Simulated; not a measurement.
## Electronic structure of B$_{4}$N$_{4}$Cl (slab) in real space

```cif
data_structure
_symmetry_space_group_name_H-M 'P 1'
_symmetry_Int_Tables_number 1
_cell_length_a 5.0164
_cell_length_b 5.0164
_cell_length_c 17.0000
_cell_angle_alpha 90.000
_cell_angle_beta 90.000
_cell_angle_gamma 120.000
_cell_volume 370.47
loop_
_atom_site_label
_atom_site_type_symbol
_atom_site_fract_x
_atom_site_fract_y
_atom_site_fract_z
_atom_site_occupancy
B1 B 0.16667 0.33333 0.23529 1
B2 B 0.16667 0.83333 0.23529 1
B3 B 0.66667 0.33333 0.23529 1
B4 B 0.66667 0.83333 0.23529 1
N1 N 0.33333 0.16667 0.23529 1
N2 N 0.33333 0.66667 0.23529 1
N3 N 0.83333 0.16667 0.23529 1
N4 N 0.83333 0.66667 0.23529 1
Cl1 Cl 0.22222 0.27778 0.37706 1
```

A point of a scan over the structure, not its minimum; not relaxed (largest force 1.2 eV/Å); PAW files of the earlier set (soft_1); spin-polarised.

Theory: DFT PBE+D3(BJ), scalar-relativistic, plane waves, PAW.

In a PAW calculation such maps are meaningful between the atoms, not at the nuclei.

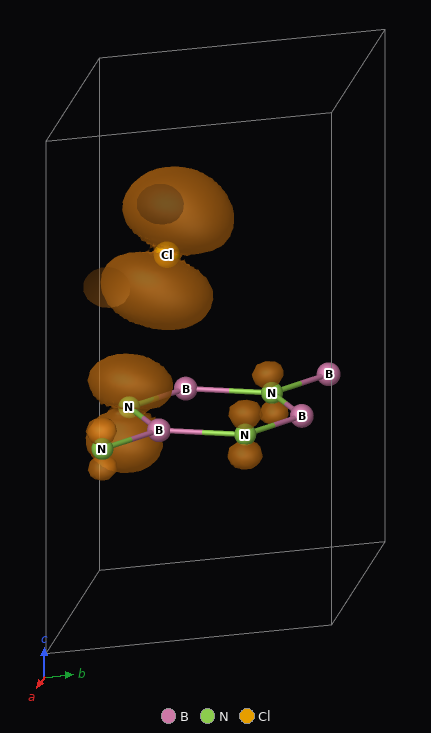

Figure 1. Isosurfaces of the spin density (up minus down) at +0.03 (orange) and −0.03 e/Å³ (purple), seen at an oblique angle. Sticks mark near contacts.

### Describe the spin distribution.

The largest spin moments sit on Cl: +0.5 μB in one cell of 9 atoms, with smaller moments on other sites: N (up to +0.13 μB): with much of the spin spread outside that site. The cell of the calculation (9 atoms) carries 1.0 μB of net spin moment. Only one sign reaches the isovalue.

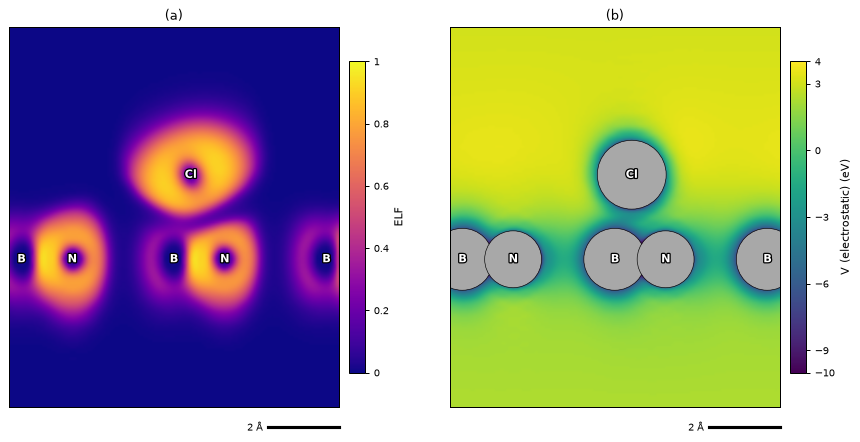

Figure 2. (a) electron localisation function; (b) electrostatic potential energy of an electron on the (110) plane of the calculation cell, a cut from vacuum to vacuum. Grey discs cover the atomic cores in the potential map.

### Describe what can be read from this map.

- The section cuts through B, N and Cl sites.
- B–N (1.45 Å): the ELF peaks at about 0.95 between the atoms; a shared but strongly polarised pair.
- B–Cl (2.46 Å): the ELF peaks at about 0.80 in the valence shell of Cl, 0.8 Å from its nucleus, and is about 0.40 at the midpoint.
- N–Cl (2.60 Å): the ELF peaks at about 0.75 in the valence shell of Cl, 0.7 Å from its nucleus, and drops to about 0.15 between the two atoms.
- The ELF also peaks beside N, away from the bonds: non-bonding electrons, paired or unpaired.

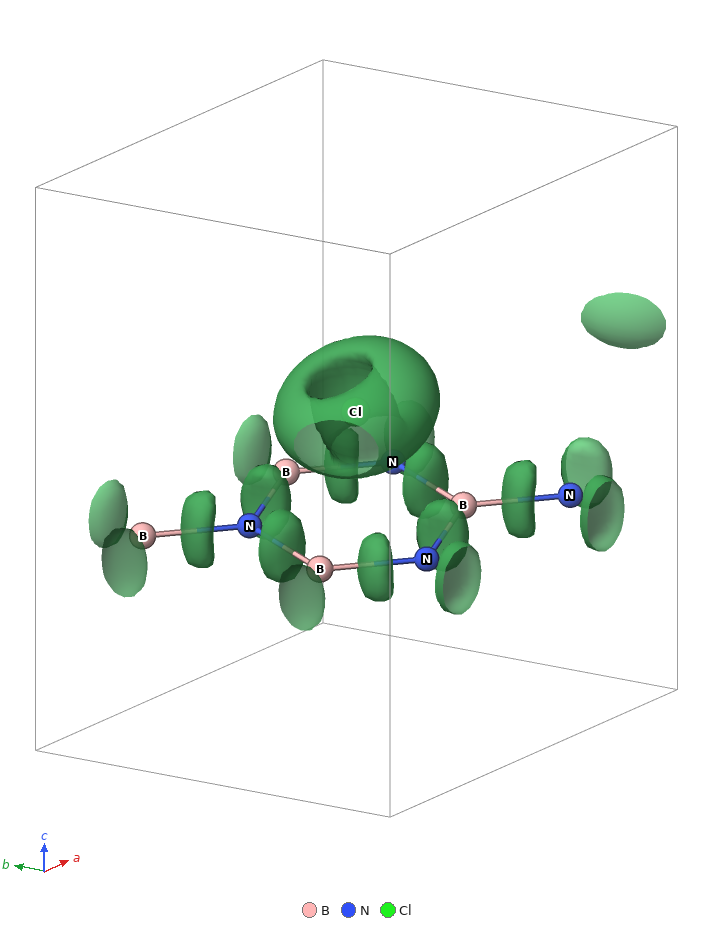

Figure 3. Isosurface of the electron localisation function at 0.85 (green), seen at an oblique angle. Only the valence region is drawn (cores and ρ < 0.01 e/Å³ removed). Sticks mark near contacts.

### Identify the bonds, lone pairs and shells in this picture.

The ELF exceeds this value in twelve regions between bonded B–N atoms (shared pairs) and one region wrapped around Cl (its valence shell), counted in one cell of 9 atoms. Counts are for one cell; the picture repeats the cell along the surface.

### Metal or insulator at this level of theory?

It is gapped, with a Kohn–Sham gap of 0.34 eV at the computed k-points (the band edges may lie off the mesh, which would make the gap smaller).

Cost: the PBE+D3(BJ) single point behind this (9 atoms in its input) took 48 s on one thread of Arm Neoverse V1, with a peak memory of 0.59 GiB. Command: `dft run input.yaml --threads 1 --pin off --max-ram 3072MiB --backend cpu --events-out ev --progress --plain --runs-dir out`. The host was shared, so the time is rough. The program was a development build.
